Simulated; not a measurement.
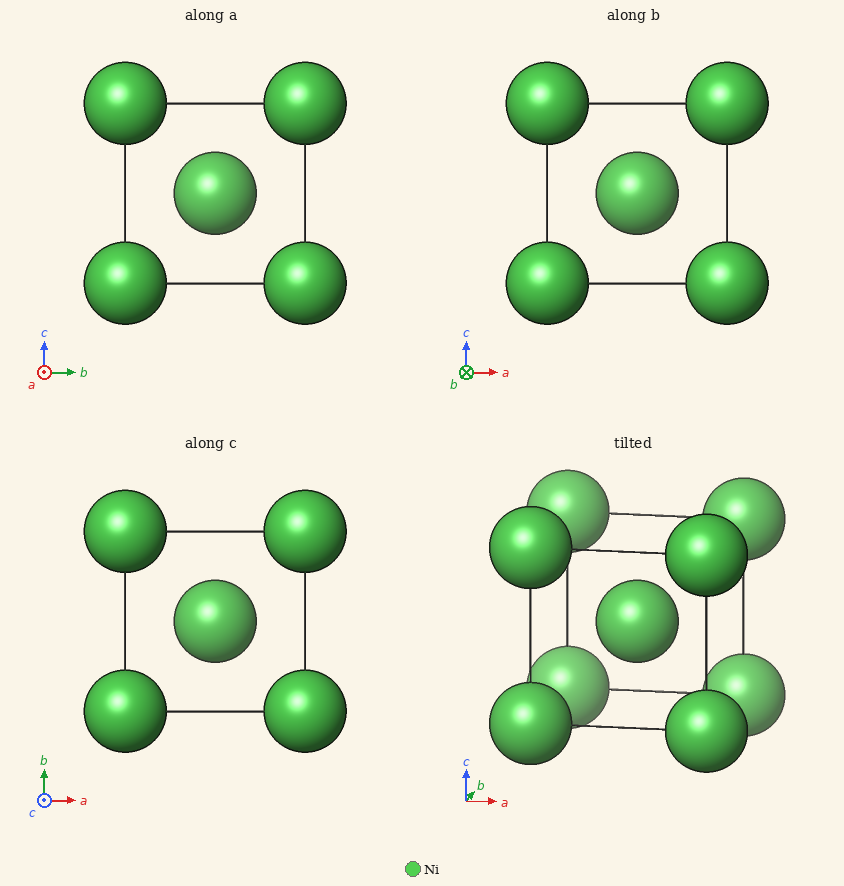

Crystal structure, spheres-only style, seen along the a axis, along the b axis, along the c axis and slightly off an axis. One conventional unit cell is framed, with atoms on its boundary repeated.

Lattice parameters: a = 2.6435 Å, b = 2.6435 Å, c = 2.6435 Å, α = 90.000°, β = 90.000°, γ = 90.000°.

Set out the cell and atoms as a CIF in P1 with every atom of the cell.

```cif
data_structure
_symmetry_space_group_name_H-M 'P 1'
_symmetry_Int_Tables_number 1
_cell_length_a 2.6435
_cell_length_b 2.6435
_cell_length_c 2.6435
_cell_angle_alpha 90.000
_cell_angle_beta 90.000
_cell_angle_gamma 90.000
_cell_volume 18.47
loop_
_atom_site_label
_atom_site_type_symbol
_atom_site_fract_x
_atom_site_fract_y
_atom_site_fract_z
_atom_site_occupancy
Ni1 Ni 0.0000 0.0000 0.0000 1
Ni2 Ni 0.5000 0.5000 0.5000 1
```

Starting structure: a structure type filled with this element by a generator (whether the element takes this form wasn't checked). Earlier steps of the study may have refined or changed the cell and positions. A calculation with the program used it as input.

At this level of theory the cell isn't at rest (compressed, at 26 GPa), so its distances can differ from those at equilibrium, the more so the softer the solid.

Timing: the run behind this (2 atoms in its input) took 26 s of wall time on 2 threads (processor not recorded). The program was a development build.
